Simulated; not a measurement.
System: Be, space group P6/mmm (No. 191).

The given structure:
```
Be
1.0
     3.56083    0.00000    0.00000
    -1.78041    3.08377    0.00000
     0.00000    0.00000    2.18340
Be
3
Direct
  0.00000 0.00000 0.00000
  0.33333 0.66667 0.50000
  0.66667 0.33333 0.50000
```

Calculation: plane-wave DFT, scalar-relativistic PAW made under PBE with cores redone for the functional, no dispersion; the given relaxed cell is scaled uniformly, energy at zero smearing counts from the unscaled cell, pressure at the given Fermi-Dirac smearing is positive in compression. Level: PBEsol, no spin polarisation.

- wave cutoff: 420 eV
- smearing width: 0.1 eV
- k mesh: 12×12×16

V(given) is 7.99 Å³/atom.

Predict the energy change per atom and pressure against V/V(given). The V/V(given) takes the values 0.88, 0.92, 0.96, 1.00, 1.04, 1.08, 1.12.

A third-order Birch–Murnaghan fit gives V0 = 7.99 Å³/atom, B0 = 117 GPa and B′ = 3.3. The energy change per atom is 50.08 meV at V/V(given) 0.88 and 35.57 meV at 1.12; the lowest computed point is at V/V(given) 1.00 (0.00 meV). The pressure falls from 18.39 GPa at V/V(given) 0.88 to −10.90 GPa at 1.12, and changes sign near 1.00.

```json
{"V/V(given)": "0.88", "energy change per atom (meV)": "50.08", "pressure (GPa)": "18.39"}
{"V/V(given)": "0.92", "energy change per atom (meV)": "20.86", "pressure (GPa)": "11.16"}
{"V/V(given)": "0.96", "energy change per atom (meV)": "4.89", "pressure (GPa)": "5.11"}
{"V/V(given)": "1.00", "energy change per atom (meV)": "0.00", "pressure (GPa)": "0.03"}
{"V/V(given)": "1.04", "energy change per atom (meV)": "4.41", "pressure (GPa)": "-4.25"}
{"V/V(given)": "1.08", "energy change per atom (meV)": "16.69", "pressure (GPa)": "-7.86"}
{"V/V(given)": "1.12", "energy change per atom (meV)": "35.57", "pressure (GPa)": "-10.90"}
```

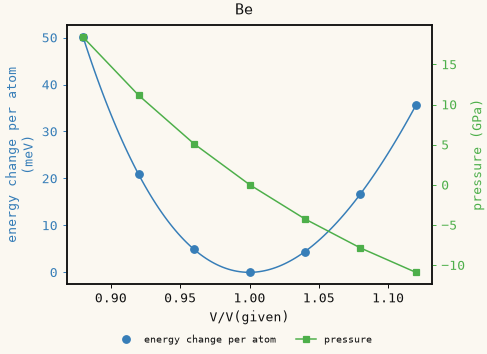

Time and hardware: 7 timed runs behind this (PBEsol equation of state; inputs of 3 atoms) needed 1.1 to 1.9 s of wall time each (median 1.2 s), on 2 threads of Arm Neoverse V1. The hosts were shared, and the program was a development build.
